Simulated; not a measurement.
```cif
data_structure
_symmetry_space_group_name_H-M 'P 1'
_symmetry_Int_Tables_number 1
_cell_length_a 5.0408
_cell_length_b 5.0408
_cell_length_c 5.0441
_cell_angle_alpha 90.000
_cell_angle_beta 90.000
_cell_angle_gamma 90.000
_cell_volume 128.17
loop_
_atom_site_label
_atom_site_type_symbol
_atom_site_fract_x
_atom_site_fract_y
_atom_site_fract_z
_atom_site_occupancy
Eu1 Eu 0.00000 0.00000 0.00000 1
Eu2 Eu 0.50000 0.50000 0.00000 1
Eu3 Eu 0.50000 0.00000 0.50000 1
Eu4 Eu 0.00000 0.50000 0.50000 1
N1 N 0.00000 0.00000 0.50000 1
N2 N 0.50000 0.50000 0.50000 1
N3 N 0.50000 0.00000 0.00000 1
N4 N 0.00000 0.50000 0.00000 1
```

Space group Fm-3m; built by placing these elements on a known structure type; no Hubbard U on the f states and no spin–orbit coupling; spin-polarised.

Level of theory: DFT, PAW plane waves, PBE.

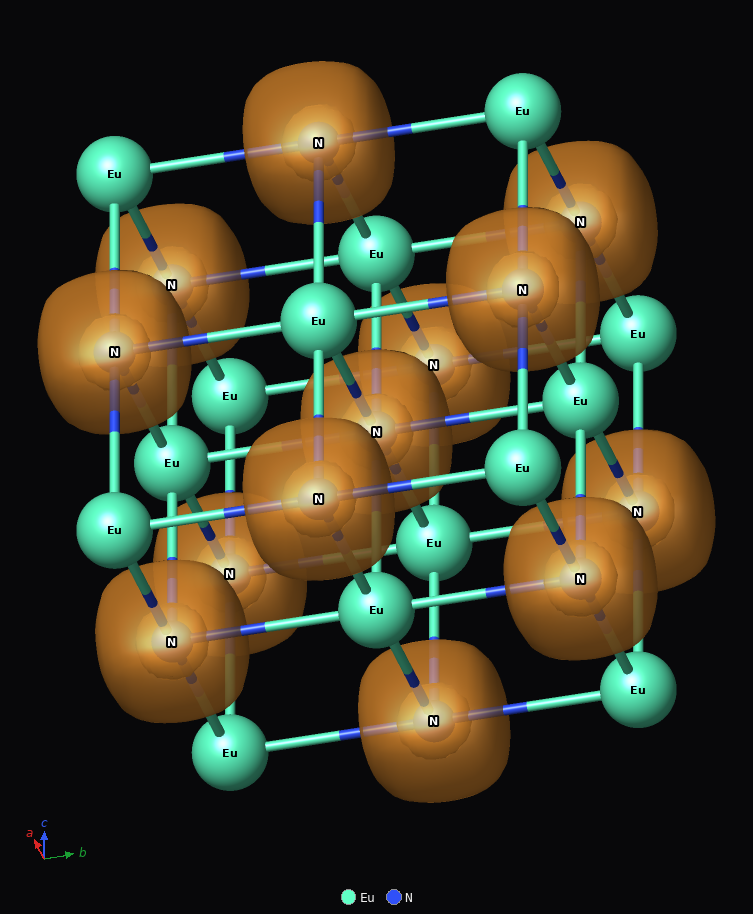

EuN. Isosurface of the electron localisation function at 0.7 (orange), seen at an oblique angle. Core shells and regions of very low density are left out. Sticks mark near contacts.

### Identify the bonds, lone pairs and shells in this picture.

The ELF exceeds this value in four regions wrapped around N (the valence shell of each), counted in one cell of 8 atoms. Regions shared between cells count once. Profiles from the grid: Eu–N (2.52 Å): the ELF peaks at about 0.80 in the valence shell of N, 0.7 Å from its nucleus, and drops to about 0.15 between the two atoms: no shared electron pair shows on this line.

### Which way does charge flow, and how much by Bader's partition?

Electrons move from Eu towards N. Bader charges: Eu +1.61 and N −1.61 e.

Timing: the run behind this (4 atoms in its input) took 37 s of wall time on 2 threads of Arm Neoverse V2, with a peak memory of 0.42 GiB. Launch command: `dft run input.yaml --threads 2 --pin off --max-ram 4096MiB --backend cpu --events-out ev --progress --plain --runs-dir out`. The host was shared, and the program was a development build.
